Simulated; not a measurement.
**NaGaO2: GW calculation (part 2 of 2)**

The same run, continued: NaGaO2 (R-3m, 4 atoms in the cell); G0W0 on PBE, plane waves, PAW, no spin polarisation; cutoff 420 eV, 6×6×6 k-mesh, fixed occupations. The structure was built on a prototype by a generator; it need not be a known phase. The geometry comes from this level: r2SCAN. It belongs to a series of runs on one base structure; here: bands and screening cutoff.

Geometry of the input (Å; fractional positions):
```
1.4887  0.8595  5.3153
-1.4887  0.8595  5.3153
0.0000  -1.7190  5.3153
Na 1.0000  -0.0000  0.0000
Ga 0.5000  0.5000  0.5000
O  0.2328  0.2328  0.2328
O  0.7672  0.7672  0.7672
```

**Output, continued**
```
--- G₀W₀: contour deformation, 6 samples at zero and on the imaginary axis and 2 off it, 216 q-points, 153 empty bands' worth ---
  eigenvalues of the whole cell's RPA ε∞ on this k-mesh (on a slab, of 1 + 4πα/V) = 2.9105, 3.6661, 3.6661; static W/v taken at q = 0 is 0.266791
  gw.qp_kpoints: band_edges: 31 of 32 stored k-points solved, in 1 pass; an edge of the gap read off the rows below is read off those points alone
    valence top: of the k-points left out ik 30 came nearest to being solved in a further pass, in band 17 (counted from 1, as in the quasiparticle table): it holds the edge there only if its correction is more favourable than any solved in that band by at least 0.501 eV; those differ by 0.153 eV
    conduction bottom: of the k-points left out ik 30 came nearest to being solved in a further pass, in band 18 (counted from 1, as in the quasiparticle table): it holds the edge there only if its correction is more favourable than any solved in that band by at least 3.682 eV; those differ by 0.751 eV
    ik  band        ε_KS         Σx   Σc(E_QP)       V_xc       Z   E_QP_lin       E_QP  E_QP is
     0    16      7.3782   -27.7124     4.4130   -22.2653  0.7707     6.3312     6.3442  root
     0    17      7.3782   -27.7124     4.4130   -22.2653  0.7707     6.3312     6.3442  root
     0    18     10.9236   -11.2687    -3.4218   -15.5513  0.8367    11.7890    11.7845  root
     0    19     14.7134    -8.5063    -4.1906   -13.5728  0.8359    15.5958    15.5893  root
     1    16      7.2930   -26.1470     4.5240   -20.5734  0.7668     6.2292     6.2435  root
     1    17      7.5160   -27.2395     4.3268   -21.9231  0.7709     6.5149     6.5265  root
     1    18     12.4557   -12.5894    -3.4446   -17.0838  0.8223    13.5135    13.5055  root
     1    19     15.8828    -9.0625    -4.3586   -14.4238  0.8242    16.8958    16.8855  root
     2    16      7.1095   -26.3060     4.5982   -20.5806  0.7672     5.9651     5.9823  root
     2    17      7.4635   -27.3399     4.3656   -21.9498  0.7710     6.4264     6.4390  root
     2    18     14.3757   -13.1038    -4.1391   -18.6152  0.8092    15.7670    15.7480  root
     2    19     16.4428    -7.6756    -4.5342   -13.1762  0.8343    17.4189    17.4092  root
     3    16      6.8924   -26.5225     4.6451   -20.6634  0.7684     5.6576     5.6785  root
     3    17      7.4130   -27.4212     4.3927   -21.9823  0.7709     6.3535     6.3668  root
     3    18     14.6679   -12.5566    -4.3973   -18.3671  0.8149    16.1004    16.0811  root
     3    19     16.5558    -8.0919    -4.5029   -13.5727  0.8268    17.5435    17.5337  root
     4    16      7.2587   -26.1034     4.5211   -20.5246  0.7669     6.1864     6.2010  root
     4    17      7.5404   -27.2780     4.3204   -21.9728  0.7710     6.5443     6.5557  root
     4    18     12.4957   -12.4594    -3.4754   -16.9829  0.8228    13.5517    13.5437  root
     4    19     15.6859    -9.4454    -4.3233   -14.8178  0.8228    16.7461    16.7350  root
     5    16      6.8030   -26.4227     4.3940   -20.9090  0.7695     5.6668     5.6835  root
     5    17      7.3402   -26.5922     4.5167   -21.0065  0.7683     6.2566     6.2712  root
     5    18     14.1616   -12.9448    -3.9776   -18.2288  0.8098    15.4843    15.4679  root
     5    19     16.2873    -9.3193    -4.3928   -14.8663  0.8197    17.4568    17.4414  root
     6    16      6.8572   -26.4692     4.5194   -20.7937  0.7684     5.6830     5.7012  root
     6    17      7.2014   -26.7342     4.5491   -21.0633  0.7688     6.0631     6.0796  root
     6    18     15.1648   -13.4362    -4.5114   -19.4980  0.8038    16.7412    16.7151  root
     6    19     17.2791    -7.3584    -4.3586   -12.6752  0.8201    18.2481    18.2372  root
     7    16      6.7806   -26.3388     4.4952   -20.6773  0.7686     5.5957     5.6143  root
     7    17      7.2842   -26.8583     4.5582   -21.1947  0.7686     6.1629     6.1788  root
     7    18     15.1682   -13.4660    -4.5106   -19.5292  0.8035    16.7469    16.7207  root
     7    19     16.9305    -7.8011    -4.3778   -13.1472  0.8262    17.9095    17.8989  root
     8    16      6.7466   -26.3987     4.4000   -20.8627  0.7696     5.5934     5.6107  root
     8    17      7.4063   -26.6603     4.5209   -21.0822  0.7681     6.3350     6.3492  root
     8    18     14.0651   -12.8553    -3.9366   -18.0757  0.8107    15.3644    15.3488  root
     8    19     16.6036    -9.0620    -4.4903   -14.7368  0.8224    17.8042    17.7881  root
     9    16      7.2425   -26.6426     4.6013   -20.9349  0.7674     6.1199     6.1361  root
     9    17      7.4816   -27.3411     4.3596   -21.9628  0.7709     6.4505     6.4629  root
     9    18     14.3618   -12.3578    -4.1202   -17.7664  0.8137    15.6663    15.6502  root
     9    19     15.1832    -8.1949    -4.2934   -13.4681  0.8371    16.1717    16.1630  root
    10    16      6.9570   -26.7185     4.4932   -21.0912  0.7691     5.8058     5.8230  root
    10    17      7.3074   -26.8842     4.5860   -21.1913  0.7682     6.1846     6.2006  root
    10    18     15.0532   -13.0082    -4.4838   -19.0009  0.8086    16.5857    16.5621  root
    10    19     16.0691    -7.6801    -4.2147   -12.7986  0.8314    16.9811    16.9729  root
    11    16      7.0118   -26.5300     4.5971   -20.7811  0.7676     5.8419     5.8601  root
    11    17      7.1017   -26.7568     4.5975   -21.0233  0.7679     5.9484     5.9657  root
    11    18     15.5843   -13.4220    -4.6582   -19.6915  0.8018    17.2254    17.1957  root
    11    19     17.8784    -7.4241    -4.5172   -12.9357  0.8133    18.8862    18.8727  root
    12    16      7.2218   -27.0014     4.6449   -21.2231  0.7676     6.0713     6.0884  root
    12    17      7.4203   -27.3869     4.3883   -21.9581  0.7707     6.3668     6.3799  root
    12    18     14.3424   -11.6229    -4.3509   -17.2985  0.8237    15.6826    15.6671  root
    12    19     15.2995    -7.4543    -4.1600   -12.4423  0.8389    16.1336    16.1275  root
    13    16      7.3946   -27.7240     4.4063   -22.2886  0.7708     6.3527     6.3655  root
    13    17      7.3946   -27.7240     4.4063   -22.2886  0.7708     6.3527     6.3655  root
    13    18     11.2826   -11.9922    -3.3524   -16.2515  0.8315    12.1947    12.1895  root
    13    19     14.6102    -9.0371    -4.1316   -14.0874  0.8327    15.5363    15.5289  root
    14    16      7.1548   -26.0580     4.4891   -20.5067  0.7670     6.0778     6.0926  root
    14    17      7.4992   -27.2310     4.3351   -21.9014  0.7708     6.4929     6.5047  root
    14    18     12.8181   -13.0900    -3.5186   -17.7360  0.8179    13.9552    13.9454  root
    14    19     15.5796   -10.0622    -4.2184   -15.3716  0.8177    16.6830    16.6705  root
    15    16      6.9554   -25.9916     4.5924   -20.2486  0.7669     5.7864     5.8049  root
    15    17      7.4548   -27.3228     4.3682   -21.9292  0.7709     6.4167     6.4294  root
    15    18     14.4356   -13.1448    -4.2016   -18.7492  0.8095    15.8579    15.8384  root
    15    19     16.3848    -8.4620    -4.3315   -13.8041  0.8206    17.4071    17.3954  root
    16    16      6.9753   -26.6297     4.6421   -20.7943  0.7683     5.7622     5.7821  root
    16    17      7.4146   -27.4132     4.3916   -21.9771  0.7709     6.3569     6.3701  root
    16    18     14.5882   -12.3344    -4.3834   -18.1099  0.8170    15.9986    15.9803  root
    16    19     16.1151    -7.8858    -4.3432   -13.1538  0.8311    17.0483    17.0400  root
    17    16      7.2484   -26.6165     4.6038   -20.9080  0.7673     6.1276     6.1438  root
    17    17      7.4769   -27.3489     4.3613   -21.9665  0.7710     6.4433     6.4558  root
    17    18     14.3168   -12.6483    -4.0944   -18.0527  0.8119    15.6437    15.6268  root
    17    19     15.6670    -7.9663    -4.4086   -13.3581  0.8368    16.6592    16.6502  root
    18    16      6.9806   -25.6035     4.4848   -20.0199  0.7669     5.8654     5.8818  root
    18    17      7.5482   -27.3072     4.3219   -22.0008  0.7710     6.5523     6.5637  root
    18    18     12.9400   -12.8869    -3.5923   -17.6108  0.8183    14.0817    14.0716  root
    18    19     15.2206   -10.2695    -4.1424   -15.5155  0.8196    16.3365    16.3241  root
    19    16      6.8970   -26.4064     4.4045   -20.8878  0.7696     5.7664     5.7829  root
    19    17      7.1829   -26.5224     4.4990   -20.9296  0.7687     6.0736     6.0892  root
    19    18     14.4133   -13.3728    -4.1066   -18.8673  0.8065    15.8209    15.8012  root
    19    19     15.8201    -9.2419    -4.1968   -14.5173  0.8211    16.9115    16.8988  root
    20    16      7.0012   -26.7709     4.5365   -21.1042  0.7683     5.8540     5.8711  root
    20    17      7.1539   -26.6364     4.5531   -20.9474  0.7690     6.0010     6.0182  root
    20    18     15.1029   -13.1740    -4.4948   -19.1935  0.8067    16.6521    16.6275  root
    20    19     16.6633    -7.7413    -4.2999   -12.9937  0.8246    17.6260    17.6157  root
    21    16      6.8323   -26.4617     4.4850   -20.8210  0.7690     5.6587     5.6768  root
    21    17      7.3346   -26.9329     4.5726   -21.2624  0.7683     6.2213     6.2369  root
    21    18     15.1145   -13.2742    -4.4959   -19.3037  0.8057    16.6731    16.6481  root
    21    19     16.3320    -7.7298    -4.2731   -12.9281  0.8307    17.2664    17.2572  root
    22    16      7.0511   -26.2022     4.5765   -20.4831  0.7676     5.8907     5.9085  root
    22    17      7.4733   -27.3230     4.3622   -21.9408  0.7708     6.4409     6.4533  root
    22    18     14.5032   -13.1377    -4.2725   -18.8270  0.8102    15.9398    15.9200  root
    22    19     15.1095    -7.7049    -4.1089   -12.6834  0.8373    15.9861    15.9792  root
    23    16      7.0449   -26.8916     4.5101   -21.2629  0.7689     5.9098     5.9263  root
    23    17      7.2142   -26.7195     4.5860   -21.0047  0.7684     6.0686     6.0854  root
    23    18     15.0444   -12.9319    -4.4815   -18.9148  0.8093    16.5691    16.5458  root
    23    19     16.1980    -7.7336    -4.2262   -12.8785  0.8293    17.1255    17.1167  root
    24    16      7.0173   -26.5458     4.5987   -20.7977  0.7675     5.8499     5.8679  root
    24    17      7.0962   -26.7424     4.5958   -21.0087  0.7679     5.9410     5.9584  root
    24    18     15.5844   -13.4237    -4.6582   -19.6936  0.8018    17.2257    17.1960  root
    24    19     17.8639    -7.3897    -4.5144   -12.8943  0.8141    18.8673    18.8541  root
    25    16      7.1401   -26.8678     4.6420   -21.0724  0.7679     5.9686     5.9866  root
    25    17      7.4183   -27.3961     4.3894   -21.9650  0.7708     6.3635     6.3767  root
    25    18     14.4258   -11.8681    -4.3601   -17.5758  0.8215    15.7899    15.7734  root
    25    19     15.5316    -7.5971    -4.2026   -12.6563  0.8366    16.3948    16.3883  root
    26    16      7.4224   -27.7737     4.4006   -22.3485  0.7709     6.3852     6.3978  root
    26    17      7.4224   -27.7737     4.4006   -22.3485  0.7709     6.3852     6.3978  root
    26    18     12.0202   -12.9438    -3.4391   -17.4147  0.8235    13.0594    13.0520  root
    26    19     14.2930   -10.0400    -3.9426   -14.9639  0.8272    15.2828    15.2742  root
    27    16      7.0005   -26.0822     4.4471   -20.5560  0.7675     5.9059     5.9214  root
    27    17      7.5077   -27.2619     4.3364   -21.9312  0.7708     6.5017     6.5134  root
    27    18     13.3439   -13.7379    -3.7213   -18.7148  0.8117    14.6130    14.5995  root
    27    19     15.0127   -10.3096    -3.9690   -15.3447  0.8191    16.0904    16.0787  root
    28    16      6.8941   -25.8168     4.5725   -20.0782  0.7672     5.7088     5.7280  root
    28    17      7.4600   -27.3135     4.3666   -21.9234  0.7708     6.4239     6.4365  root
    28    18     14.4862   -13.0384    -4.2676   -18.7228  0.8110    15.9226    15.9030  root
    28    19     15.6274    -8.2922    -4.1464   -13.3770  0.8279    16.5743    16.5658  root
    29    16      6.8592   -25.9602     4.4195   -20.4398  0.7678     5.7422     5.7584  root
    29    17      7.5321   -27.2997     4.3296   -21.9811  0.7709     6.5317     6.5432  root
    29    18     13.4669   -13.8421    -3.7990   -18.9259  0.8105    14.7662    14.7518  root
    29    19     14.7911   -10.1506    -3.8917   -15.0775  0.8218    15.8371    15.8263  root
    31    16      7.4344   -27.8035     4.3994   -22.3807  0.7710     6.3985     6.4111  root
    31    17      7.4344   -27.8035     4.3994   -22.3807  0.7710     6.3985     6.4111  root
    31    18     12.4732   -13.4951    -3.6012   -18.2280  0.8189    13.6145    13.6049  root
    31    19     14.0167   -10.3099    -3.7584   -15.0390  0.8262    14.9956    14.9874  root
```

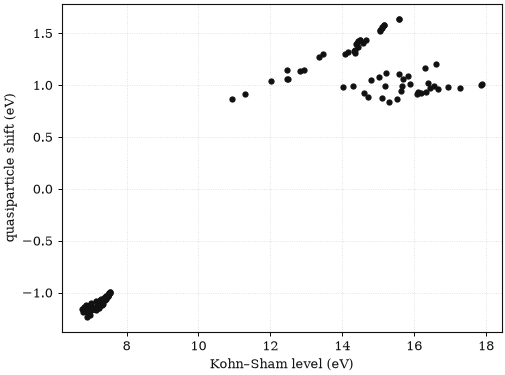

Quasiparticle corrections (linearised) against the Kohn–Sham levels, for the bands and k-points computed. On this mesh the gap goes from 3.38 to 5.22 eV.

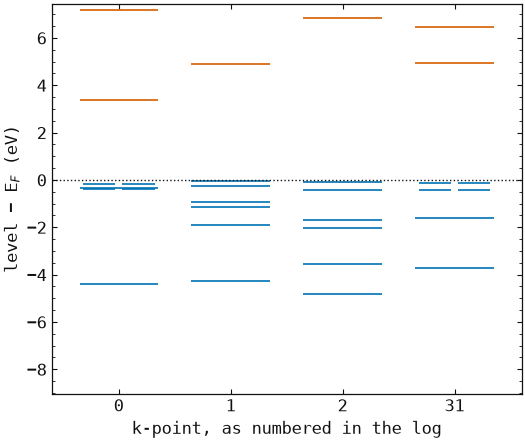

Kohn–Sham levels near the Fermi level (dotted) at the few k-points that the log prints; levels within 0.02 eV of each other stand side by side. Among these points the highest filled and lowest empty levels are 3.41 eV apart; the gap on the full mesh, 3.38 eV, has an edge at a point that isn't printed.

Cost: the run behind this (4 atoms in its input) took 14 min of wall time on 2 threads of Arm Neoverse N1, with a peak memory of 0.62 GiB. Launch command: `dft run input.yaml --threads 2 --pin off --max-ram 3686MiB --backend cpu --events-out ev --progress --plain --runs-dir out`. The host was shared with other jobs. The program was a development build.
